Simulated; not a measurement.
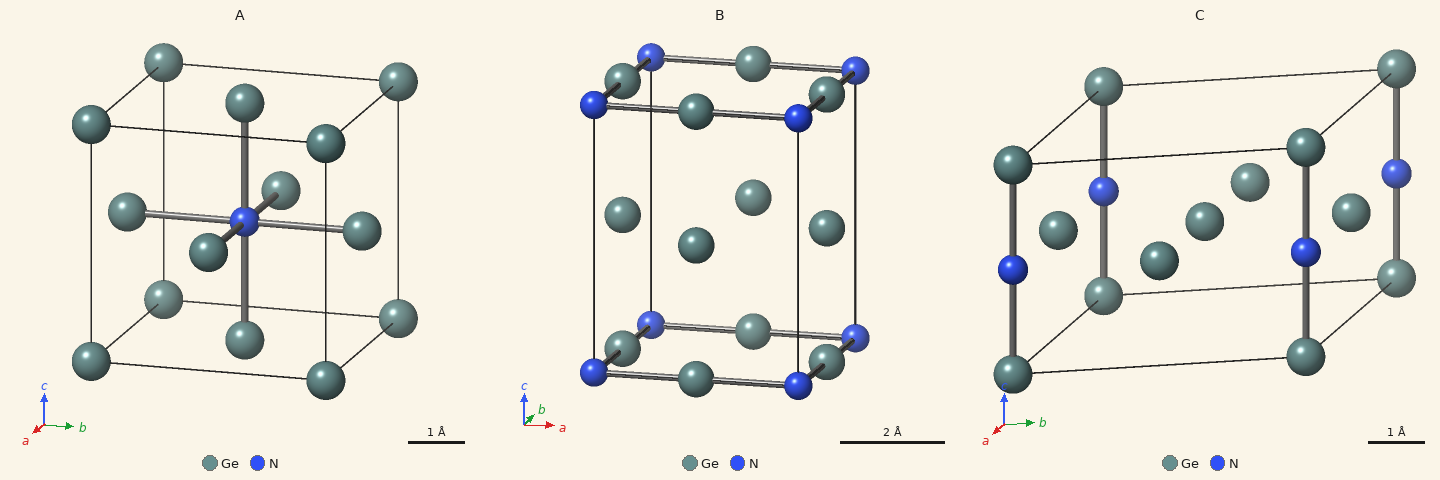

Three structures of Ge4N, each relaxed to rest (conventional cells in solid outline, small ones repeated, each panel with its own scale). Method: DFT PBE, scalar-relativistic, plane waves, PAW, without spin polarisation.

### Name the structure in each panel.

A: 5 atoms a cell on a primitive cubic lattice, Pm-3m; B: 5 atoms a cell on a primitive tetragonal lattice, P4/mmm; C: 5 atoms a cell on a primitive hexagonal lattice, P6/mmm.

### Rank them by energy, lowest first.

A, then B (+38 meV/atom) and C (+264 meV/atom), energies at zero smearing.

### Collect the results in a table.

| panel | structure | E − E(lowest) (meV/atom) | volume (Å³/atom) | gap (eV) |
| --- | --- | --- | --- | --- |
| A | Pm-3m | 0 | 17.4 | metal |
| B | P4/mmm | 38 | 17.8 | metal |
| C | P6/mmm | 264 | 20.1 | metal |

Some of these may be structure types tried for this composition rather than known phases, and the most stable form need not be among them. Gaps are taken on the k-mesh, the band path or extra points of each run.

Wall-clock times with 5 atoms in the input: PBE cell relaxation (2 runs), 46 to 91 s each; PBE single point, 2.8 min. They ran on one thread of Arm Neoverse N1 or Arm Neoverse V2. This isn't a like-for-like benchmark. The hosts were shared with other jobs. The program was a development build.
